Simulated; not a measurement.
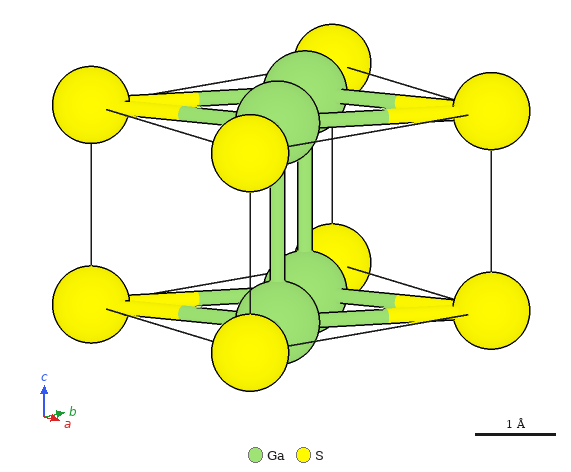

An orthographic ball-and-stick view of the structure, slightly off an axis. The conventional unit cell is drawn as a box. Cell: a = 5.06 Å, b = 5.06 Å, c = 2.53 Å, α = 90.00°, β = 90.00°, γ = 120.00°.

The structure comes from a random cell made by a generator, so it need not be a real form of the compound. Earlier steps of the study may have refined or changed the cell and positions. It went into a calculation with the program.

> Describe the crystal.

The stoichiometry is Ga2S. The lattice is primitive hexagonal and the space group P6/mmm (No. 191). It has 3 atoms to the cell (2 Ga, 1 S).

Theory: DFT PBE, scalar-relativistic, plane waves, PAW. Numerical settings: plane waves up to 420 eV, a 12×12×18 mesh of k-points, Gaussian smearing of 0.1 eV, no spin polarisation.

> What does the calculation say: metal or gapped?

No gap: in this calculation bands cross the Fermi level.

> What net charge does each kind of atom have (Bader)?

Ga +0.27 e; S -0.55 e.

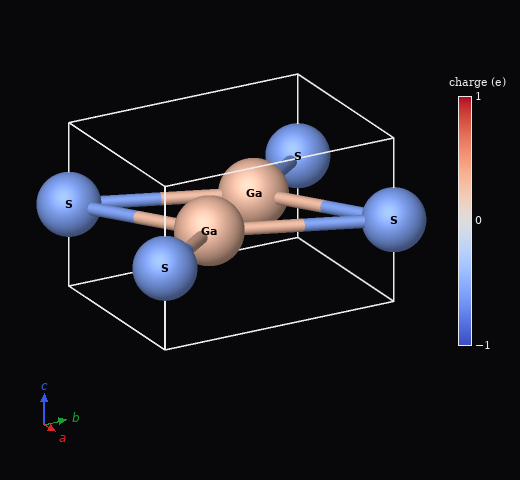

The atoms coloured by those charges. The run's cell of 3 atoms is drawn, so axes and origin can differ from the first picture.

> Is the structure in equilibrium?

Yes. All forces vanish to within 0.01 eV/Å. The pressure is 0.0 GPa, close to zero.

Cost: the PBE single point behind this (3 atoms in its input) took 31 s of wall time on one thread of Intel Xeon Platinum 8488C (Sapphire Rapids), with a peak memory of 0.59 GiB. The command was `dft run input.yaml --threads 1 --pin off --max-ram 2048MiB --backend cpu --events-out ev --progress --plain --runs-dir out`. The host was shared, and the program was a development build.
